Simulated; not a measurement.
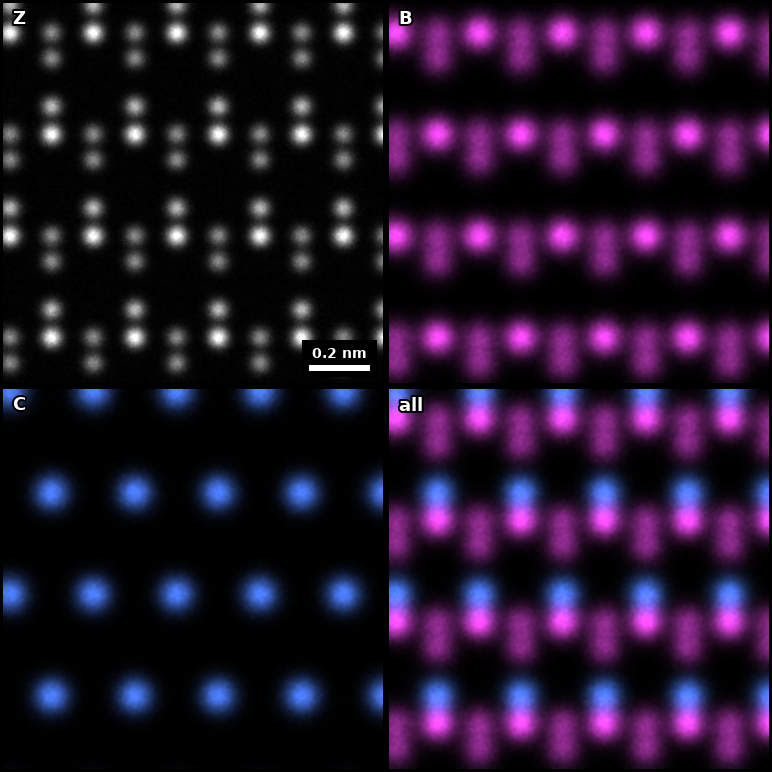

A crystal along [001]. Panel Z: Simulation: incoherent imaging, intensity Z^1.7 per atom, probe width 0.51 Å, thin sample. Shot noise was added. The other panels are simulated element maps (the number of atoms of one element along the beam, blurred by 0.9 Å, with counting noise; each on its own scale, no channelling); the last overlays them.

**Which columns does each element occupy?**

The projected cell (2.78 × 3.66 Å, 112°) holds 4 columns: 3 of B and 1 of C. No column is shared by two of the mapped elements. The brightest columns of the Z-contrast image hold B.

The crystal is B$_{4}$C (Cm, No. 8). Model: the geometry relaxed with DFT PBE, scalar-relativistic, plane waves, PAW; the starting structure was generated, so it need not be a known form of this composition.

The PBE cell relaxation behind this (5 atoms in its input) took 5 min on one thread of Intel Xeon at 2.5 GHz (Skylake/Cascade Lake), with a peak memory of 0.66 GiB. The host was shared with other jobs. The program was a development build.
